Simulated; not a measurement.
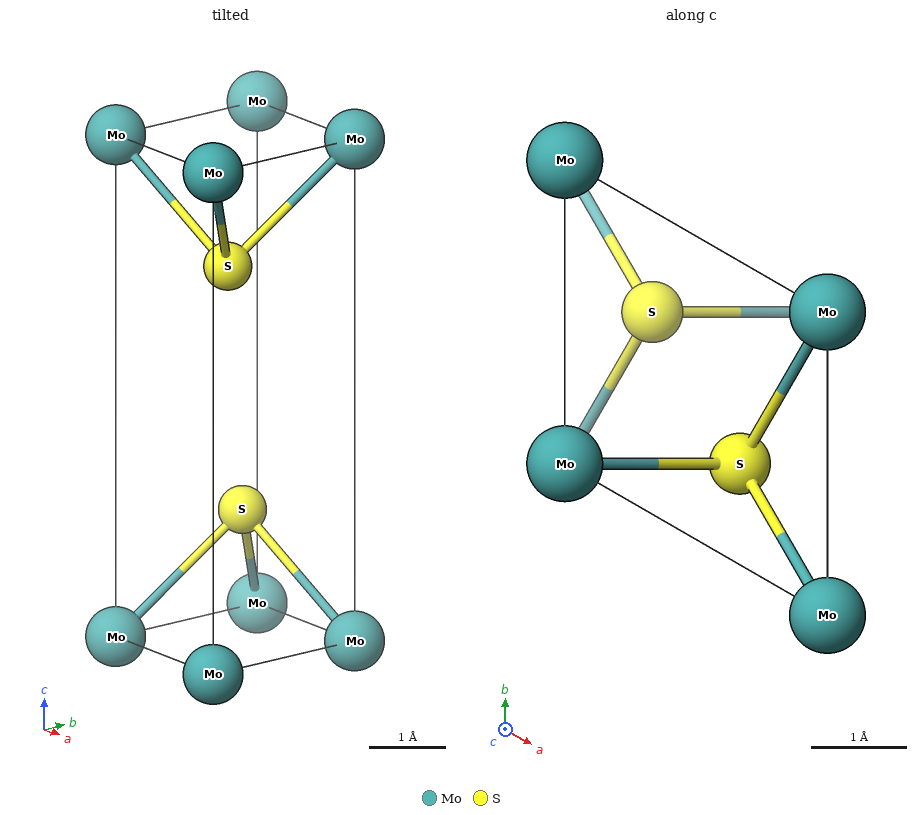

Crystal structure, ball-and-stick style, seen slightly off an axis and along the c axis. The conventional unit cell is outlined; an atom on or near a face, edge or corner is repeated at each equivalent position.

MoS2, cadmium iodide (CdI₂, 1T) type, space group P-3m1 (No. 164), a = 3.193 Å, b = 3.193 Å, c = 6.772 Å, α = 90.00°, β = 90.00°, γ = 120.00°. Origin of the cell: a structure type filled with these elements by a generator (whether the compound takes this form wasn't checked). Earlier steps of the study, as a rule a relaxation of our own, may have changed the cell and positions, so they can lie some per cent off the listed ones. It was the input of a calculation with the program.

This one geometry was computed with an electronic-structure code (DFT, plane waves, PAW) at four levels of theory: r2SCAN, PBE with spin-orbit coupling, PBEsol and LDA.

### Which level gives the highest pressure at this volume, and what does that say about its equilibrium volume?

Highest: PBE with spin-orbit coupling (0.0 GPa), which points to the largest equilibrium volume. Lowest, with the smallest volume: LDA (-6.6 GPa). Levels within 0.5 GPa of each other can't be told apart.

### How does the band gap change with the level of theory?

All levels give a metal.

### Collect the results in a table.

| level | cutoff (eV) | k-mesh of the run's cell | gap (eV) | pressure (GPa) | absolute moment (μB/atom) |
| --- | --- | --- | --- | --- | --- |
| r2SCAN | 500 | 12×12×6 | metal | -1.1 | 0.00 |
| PBE with spin-orbit coupling | 420 | 12×12×6 | metal | 0.0 | 0.00 |
| PBEsol | 420 | 12×12×6 | metal | -4.2 | 0.00 |
| LDA | 420 | 12×12×6 | metal | -6.6 | 0.00 |

Gaps are taken on the k-mesh, the band path or extra points of each run.

Wall time of the runs with 3 atoms in the input: LDA single point, 6.3 s; PBEsol single point, 6.7 s; r2SCAN single point, 35 s; PBE single point with spin-orbit coupling, 63 s. They ran on 2 threads of Arm Neoverse V1. Launch command: `dft run input.yaml --threads 2 --pin off --max-ram 2662MiB --backend cpu --events-out ev --progress --plain --runs-dir out`. This isn't a like-for-like benchmark. The hosts were shared, so the times are rough. The program was a development build.
